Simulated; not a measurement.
## Geometry relaxation of Ta (part 2 of 2)

Continued. System: Ta (2 atoms in the cell). Method: DFT, PBE, PAW with the program's default frozen-core files, scalar-relativistic, no spin polarisation; cutoff 420 eV, 17×17×17 k-mesh, Fermi–Dirac smearing of 0.1 eV. Its volume is 0.68 times that of the source entry. It belongs to a series of runs on one base structure; here: shape and atoms relaxed at 0.68 of the volume.

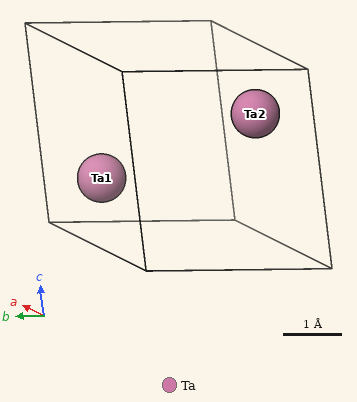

Fig. 1: The geometry at step 3 of the log (ball-and-stick view of the reduced cell, seen at an oblique angle; atoms are numbered from 1 in the order of the input).

```
basis re-selected at this cell: Δ(F+E_penalty+E_count) = -8.552e-5 eV, ΔP = +0.001 GPa vs the last step (what re-selecting the basis moved, of the pressure what is left beyond the Pulay correction that the steps carried, after the strain that the cell walked since its last selection, with what the two solves' SCF thresholds leave and, on support functions, any second-order correction that the steps lacked; it is no measure of the basis error at this ecutwfc). This SCF's stress stands 5.94e-3 GPa from its target on what of the cell is left free (relax.cell.stress_tol is 2.30e-1 GPa) and its largest allowed force component is 2.08e-17 eV/Å (relax.f_tol is 5.00e-3 eV/Å): within both
SCF converged after 7 iterations
Free energy (F): -19859.348230 eV
Harris-Foulkes:  -19859.348230 eV  (|F-HF|=1.46e-11)
Internal energy: -19859.296689 eV  (E = F + TS)
E sigma→0 (E₀):  -19859.322459 eV
Entropy (-TS):   -0.051541 eV (-25.771 meV/atom)
Fermi energy:    26.525333 eV
--- Per-component energies (eV) ---
  E_band       = -21.780992
  E_kinetic    = 764.619265
  E_local      = -806.663699  (includes V_loc(G=0)·N_el)
  E_nonlocal   = 42.325000
  E_hartree    = 316.353852
  E_xc         = -446.347778
  E_vxc        = -420.690929  (∫ρ·V_xc dr)
  E_paw        = -16800.055604  (= ΣΔE_a)
  E_vpaw       = -234.078626  (= ΣTr[D̂ρ^β])
  E_aug_tail   = 0.000294  (compensation charges beyond the density's cutoff)
  E_ewald      = -2929.528018
  E_smearing   = -0.051541  (= −TS)
  E_closure    = 0.000000  (closes the sum)
  Σ components = -19859.348230   (vs F -19859.348230, Δ=0.00e0)
--- Forces (eV/Å), atoms counted from 1 ---
  atom   1  Ta     0.00000000     0.00000000     0.00000000
  atom   2  Ta     0.00000000    -0.00000000     0.00000000
  max |Σ_I F_I| component: 1.39e-17 eV/Å
--- Stress (GPa, compression-positive) ---
      127.652795       0.000000       0.000000
        0.000000     127.652795       0.000000
        0.000000       0.000000     127.661701
  P = ⅓ Tr σ = 127.6558 GPa (1276.558 kbar)
--- Band table (eV; the first three rows and the last of 405) ---
  k-point 0: bands = ["-41.0701", "-40.2041", "-9.0088", "-9.0088", "-6.1734", "-6.1360", "-6.0001", "-6.0001", "17.1991", "18.9920", "22.4007", "22.9651", "24.2900", "29.9459", "29.9459", "30.2719", "30.2719"]
  k-point 1: bands = ["-41.0629", "-40.2116", "-8.9920", "-8.9896", "-6.2297", "-6.1337", "-6.0376", "-5.9736", "17.2944", "19.0733", "22.4626", "22.9262", "24.2432", "29.9935", "30.0370", "30.3416", "30.3622"]
  k-point 2: bands = ["-41.0414", "-40.2338", "-8.9412", "-8.9323", "-6.3552", "-6.1472", "-6.1269", "-5.9361", "17.5739", "19.3134", "22.6476", "22.8201", "24.1190", "30.1320", "30.2955", "30.5454", "30.6078"]
  k-point 404: bands = ["-40.6339", "-40.6266", "-9.6677", "-9.6472", "-6.1922", "-6.1824", "-5.6250", "-5.6037", "21.0548", "21.1282", "24.5647", "24.5998", "27.0460", "27.3511", "29.3802", "29.6217", "31.5761"]
--- Relaxed structure (3 steps of the walk, 3 accepted, 1 SCFs on fresh bases) ---
  F+E_penalty+E_count = -19859.34822980 eV   max|allowed force component| = 2.082e-17 eV/Å   (the final SCF, on the basis selected at the relaxed cell)
  cell:  # Å, volume = 26.7705 Å³
    - [-2.30680043075485, 2.30680043075485, 1.257697725079097]
    - [2.30680043075485, -2.30680043075485, 1.257697725079097]
    - [2.30680043075485, 2.30680043075485, -1.257697725079097]
  atoms:
    - { symbol: Ta, position: [-0.375, -0.125, -0.25] }
    - { symbol: Ta, position: [0.375, 0.125, 0.25] }
```

## File rho_z.tsv
```
# z_ang	rho[e/angstrom^3]
# format = dft-planar-average/11
# lattice	-2.306800431	2.306800431	1.257697725
# lattice	2.306800431	-2.306800431	1.257697725
# lattice	2.306800431	2.306800431	-1.257697725
# sites	2
# site	73	-0.000000000	-1.153400215	-0.314424431
# site	73	0.000000000	1.153400215	0.314424431
0.000000	6.258619e-1
0.145681	6.879063e-1
0.291362	8.414144e-1
0.437044	1.014788e0
0.582725	1.145287e0
0.728406	1.210961e0
0.874087	1.228046e0
1.019769	1.210961e0
1.165450	1.145287e0
1.311131	1.014788e0
1.456812	8.414144e-1
1.602494	6.879063e-1
1.748175	6.258619e-1
1.893856	6.879063e-1
2.039537	8.414144e-1
2.185218	1.014788e0
2.330900	1.145287e0
2.476581	1.210961e0
2.622262	1.228046e0
2.767943	1.210961e0
2.913625	1.145287e0
3.059306	1.014788e0
3.204987	8.414144e-1
3.350668	6.879063e-1
```

## File v_z.tsv
```
# z_ang	v_es[eV]	v_tot[eV]
# format = dft-planar-average/11
# xc	pbe
# density_cutoff_ev	1680
# datasets	Ta=:simpson_from_first_knot:soft
# lattice	-2.306800431	2.306800431	1.257697725
# lattice	2.306800431	-2.306800431	1.257697725
# lattice	2.306800431	2.306800431	-1.257697725
# sites	2
# site	73	-0.000000000	-1.153400215	-0.314424431
# site	73	0.000000000	1.153400215	0.314424431
0.000000	1.540108e1	2.264499e0
0.145681	1.497289e1	1.622452e0
0.291362	1.366158e1	-2.314180e-1
0.437044	1.166755e1	-2.852551e0
0.582725	9.587905e0	-5.428447e0
0.728406	8.043129e0	-7.267081e0
0.874087	7.473068e0	-7.933158e0
1.019769	8.043129e0	-7.267081e0
1.165450	9.587905e0	-5.428447e0
1.311131	1.166755e1	-2.852551e0
1.456812	1.366158e1	-2.314180e-1
1.602494	1.497289e1	1.622452e0
1.748175	1.540108e1	2.264499e0
1.893856	1.497289e1	1.622452e0
2.039537	1.366158e1	-2.314180e-1
2.185218	1.166755e1	-2.852551e0
2.330900	9.587905e0	-5.428447e0
2.476581	8.043129e0	-7.267081e0
2.622262	7.473068e0	-7.933158e0
2.767943	8.043129e0	-7.267081e0
2.913625	9.587905e0	-5.428447e0
3.059306	1.166755e1	-2.852551e0
3.204987	1.366158e1	-2.314180e-1
3.350668	1.497289e1	1.622452e0
```

## Trajectory as extended XYZ (Å, eV, eV/Å), 4 frames, from step=1 to step=4
```
2
Lattice="-2.3253 2.3253 1.2377 2.3253 -2.3253 1.2377 2.3253 2.3253 -1.2377" Properties=species:S:1:pos:R:3:forces:R:3 step=1 energy=-19859.32971 pressure_GPa=128.19
Ta    0.0000   -1.1627   -0.3094    0.0000   0.0000   0.0000
Ta    0.0000    1.1627    0.3094    0.0000   0.0000   0.0000
2
Lattice="-2.3049 2.3049 1.2598 2.3049 -2.3049 1.2598 2.3049 2.3049 -1.2598" Properties=species:S:1:pos:R:3:forces:R:3 step=2 energy=-19859.34793 pressure_GPa=127.62
Ta    0.0000   -1.1524   -0.3149    0.0000   0.0000   0.0000
Ta    0.0000    1.1524    0.3149    0.0000   0.0000   0.0000
2
Lattice="-2.3068 2.3068 1.2577 2.3068 -2.3068 1.2577 2.3068 2.3068 -1.2577" Properties=species:S:1:pos:R:3:forces:R:3 step=3 energy=-19859.34814 pressure_GPa=127.65
Ta    0.0000   -1.1534   -0.3144    0.0000   0.0000   0.0000
Ta    0.0000    1.1534    0.3144    0.0000   0.0000   0.0000
2
Lattice="-2.3068 2.3068 1.2577 2.3068 -2.3068 1.2577 2.3068 2.3068 -1.2577" Properties=species:S:1:pos:R:3:forces:R:3 step=4 energy=-19859.34823 pressure_GPa=127.66
Ta    0.0000   -1.1534   -0.3144    0.0000   0.0000   0.0000
Ta    0.0000    1.1534    0.3144    0.0000   0.0000   0.0000
```

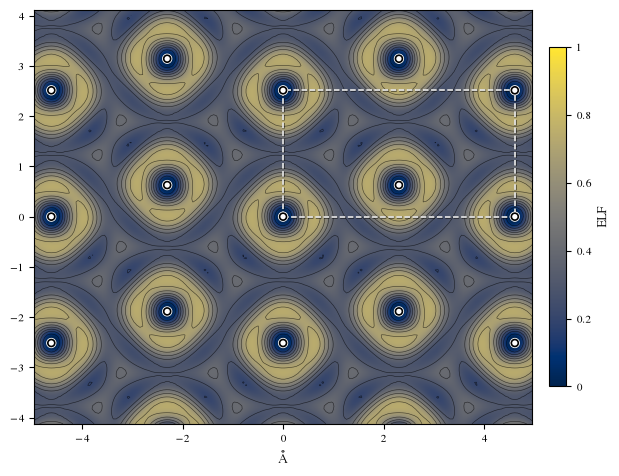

Fig. 2: Electron localisation function on the (100) plane of the conventional cell. Circles mark the nuclei in the plane (Ta). The section cuts through Ta sites. Ta–Ta (2.39 Å): the ELF is about 0.30 at the midpoint (no shared electron pair). Ta–Ta (2.52 Å): the ELF is about 0.30 at the midpoint; no localised pair between them. The strong features right at Ta lie inside the PAW spheres (semicore, d or f shells) and say nothing about bonding. The fields are those of the smooth PAW valence density.

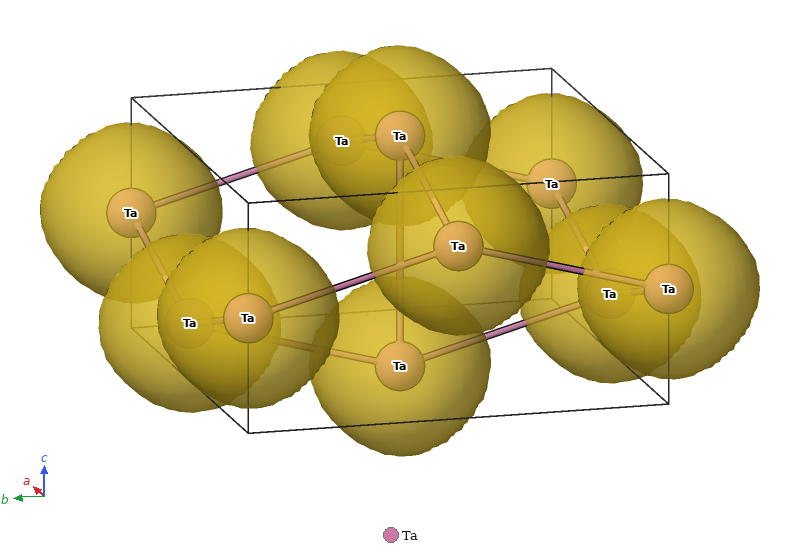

Fig. 3: Isosurface of the valence pseudo-density at 1 e/Å³ (yellow), seen at an oblique angle. Sticks mark near contacts. The outline is the cell set on symmetry axes. At this value the density breaks into separate islands; it holds about 65 % of the electrons treated as valence (semicore included). It is pinched off along the Ta–Ta (2.39 Å) and Ta–Ta (2.52 Å) contacts. On the grid the lowest density along these lines, outside the cores, is 0.67 e/Å³ (Ta–Ta, 2.39 Å) and 0.55 e/Å³ (Ta–Ta, 2.52 Å).

This output came from the following input.

## The input
```yaml
crystal:
  lattice:
    - [-2.3253190259, 2.3253190259, 1.2377451491]
    - [2.3253190259, -2.3253190259, 1.2377451491]
    - [2.3253190259, 2.3253190259, -1.2377451491]
  atoms:
    - { symbol: Ta, position: [-0.375, -0.125, -0.25] }
    - { symbol: Ta, position: [0.375, 0.125, 0.25] }
kpoints:
  mp_grid: { grid: [17, 17, 17] }
scf:
  occupations: { method: fermi_dirac, width: 0.1 }
hamiltonian:
  xc: pbe
  pseudopotentials: { kind: paw }
output:
  forces: true
  stress: true
  write_density: true
  write_potential: true
  elf: true
  volumetric_format: npy
relax:
  f_tol: 0.005
  max_steps: 30
  cell: { stress_tol: 0.23, fix: [volume] }
```

Run as:
```bash
dft run input.yaml --threads 1 --pin off --max-ram 2048MiB --backend cpu --events-out ev --progress --plain --runs-dir out
```

## Key numbers

- outcome: converged
- space group (tolerance 0.01 Å): I4₁/amd (141)
- electrons treated: 26
- free energy: −19859.3482 eV
- Fermi energy: 26.525 eV
- pressure: 127.66 GPa
- final volume: 26.77 Å³
- largest force (length of the vector) at the end: under 0.001 eV/Å
- final cell: a = 3.496 Å, b = 3.496 Å, c = 3.496 Å, α = 97.43°, β = 97.43°, γ = 137.83°
- hardware: 1 thread of Arm Neoverse V1, 24 GiB of memory available, shared host
- wall time: 49 s
- peak memory: 0.45 GiB

Spin–orbit coupling is left out, which matters for Ta. The cell is under a pressure of 128 GPa at this level, so it is not at its volume of zero pressure.
